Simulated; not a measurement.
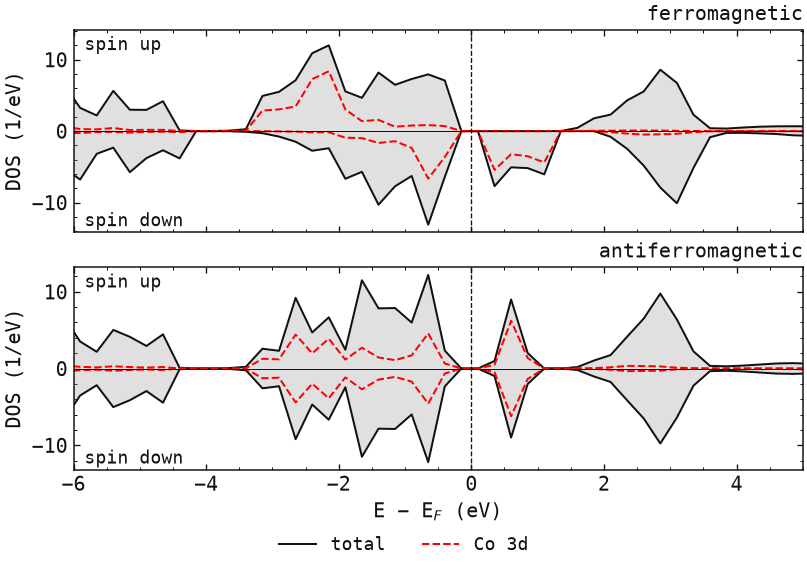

Spin-resolved densities of states of CoRh2O4, space group Fd-3m (No. 227), 14 atoms in the cell, a structure borrowed from another compound, in two magnetic states on the same cell (spin down negative; each from its own Fermi level). DFT with PBE, PAW plane waves, spin-polarised, 4×4×4 k mesh, 420 eV cutoff.

Q: How does the magnetic order change the electronic structure?

A: Ferromagnetic: net moment 5.9 μB, local moments 6.0 μB in all, gap 0.50 eV; antiferromagnetic: net moment 0.0 μB, local moments 5.3 μB in all, gap 0.63 eV.

Q: Which of these states is lowest in energy?

A: The two lowest lie within 6 meV an atom, the antiferromagnetic one lower, which is too close to call at this level.

The structure was built from a prototype or by substitution, so it need not be a known phase. The atoms aren't at rest in this cell (largest force 4.3 eV/Å), so the relaxed material can differ.

Cost: of two timed runs behind this (inputs of 14 atoms), the shorter took 76 s of wall time and the longer 4.1 min, on 2 threads (processor not recorded). The program was a development build.
